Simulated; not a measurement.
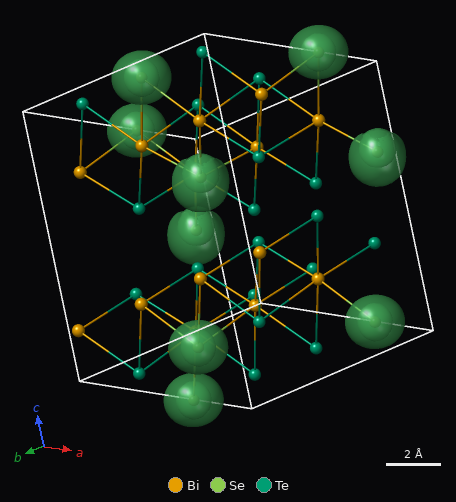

Figure 1: Bi$_{6}$Te$_{7}$Se$_{2}$. Isosurface of the ELF at 0.75 (green), seen at an oblique angle. Core shells and regions of very low density are left out. Sticks mark near contacts.

Space group Cm; a generated structure, not necessarily the stable one.

Computed with DFT PBEsol, scalar-relativistic, plane waves, PAW.

In a PAW calculation such maps are meaningful between the atoms, not at the nuclei.

```xyz
30
Lattice="6.4851 -3.7442 0.0120 6.4873 11.2364 0.0000 -2.1478 1.2400 10.0257" Properties=species:S:1:pos:R:3 pbc="T T T"
Bi   -0.0426    0.0246    1.9424
Bi    6.4436    3.7707    1.9484
Bi    4.3223    7.4380    1.9570
Bi    4.3212   -0.0522    1.9630
Bi    2.2070    3.7741    1.9570
Bi    8.6932    7.5202    1.9630
Bi    0.0173   -0.0100    8.0454
Bi    6.5035    3.7361    8.0514
Bi    4.2897    7.4026    8.0466
Bi    4.2886   -0.0876    8.0526
Bi    2.2213    3.8200    8.0466
Bi    8.7075    7.5661    8.0526
Se    2.1528    6.2480   10.0056
Se    2.1517   -1.2423   10.0116
Te    0.0436    2.5071    9.9995
Te    6.5298    6.2532   10.0055
Te    4.3379    9.9451    9.9995
Te    4.3368    2.4548   10.0055
Se    4.3862    4.9585    6.5347
Se    4.3851   -2.5318    6.5407
Te    2.1749    1.2895    6.3160
Te    8.6611    5.0355    6.3220
Te    6.4580    8.7081    6.3160
Te    6.4569    1.2179    6.3220
Te    2.1218   -1.2250    3.7090
Te    8.6080    2.5211    3.7150
Te    6.5112    6.2474    3.7020
Te    6.5100   -1.2428    3.7080
Te    4.3325    2.4738    3.7020
Te   10.8187    6.2199    3.7080
```

Q: What do the ELF domains correspond to?

A: The surface consists of four regions wrapped around Se (the valence shell of each), counted in one cell of 30 atoms. Any copies at cell faces, edges or corners count once. Along the contacts the grid gives the following. Bi–Se (2.88 Å): the ELF is about 0.45 at the midpoint and 0.35 at its lowest between the atoms. Bi–Te (3.04 Å): the ELF peaks at about 0.65 in the valence shell of Te, 1.3 Å from its nucleus, and drops to about 0.35 between the two atoms.

A run of the calculation behind this (15 atoms in its input) took 48 s on 4 threads of AMD EPYC 9R45 (Zen 5), with a peak memory of 2.8 GiB. Command: `dft run input.yaml --threads 4 --pin off --max-ram 10240MiB --backend cpu --events-out ev --progress --plain --runs-dir out`. The host was shared, and the program was a development build.
